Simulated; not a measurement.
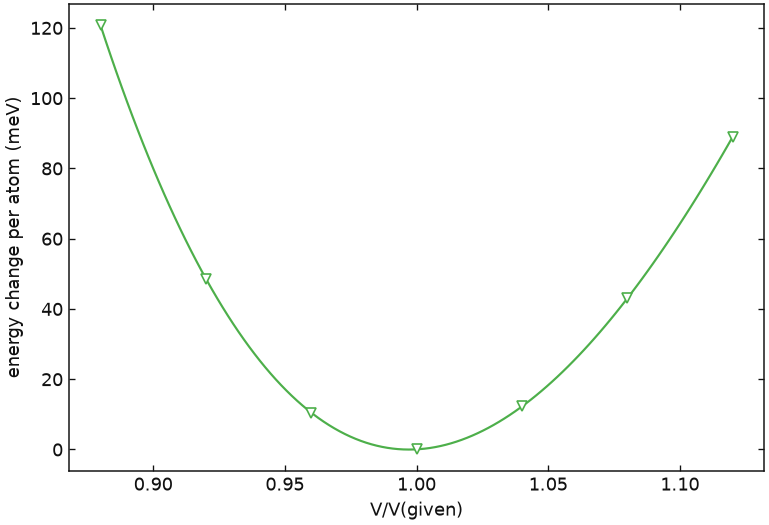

The figure shows the energy change per atom against V/V(given).

Calculation: plane-wave DFT, scalar-relativistic PAW made under PBE with cores redone for the functional, no dispersion; the given relaxed cell is scaled uniformly, energy at zero smearing counts from the unscaled cell, pressure at the given Fermi-Dirac smearing is positive in compression. Level: BLYP, no spin polarisation.

Question: For which of these solids was it computed?
A. K, P6_3/mmc (No. 194), 75.9 Å³/atom
B. Ag, Pm-3m (No. 221), 22.4 Å³/atom
C. V, P6/mmm (No. 191), 14.1 Å³/atom

Answer: C, V: energy change per atom from 0 meV to 121 meV, V0 14.05 Å³/atom, B0 162 GPa. The others give: K, energy change per atom from 0.00 meV to 13.41 meV, V0 75.97 Å³/atom, B0 3.12 GPa; Ag, energy change per atom from 0.00 meV to 67.25 meV, V0 22.39 Å³/atom, B0 52 GPa.

Time and hardware: 21 timed runs behind this (BLYP equation of state) took 0.74 to 6 s of wall time each (median 2.8 s), on 2 threads of Arm Neoverse V1. The hosts were shared, and the program was a development build.
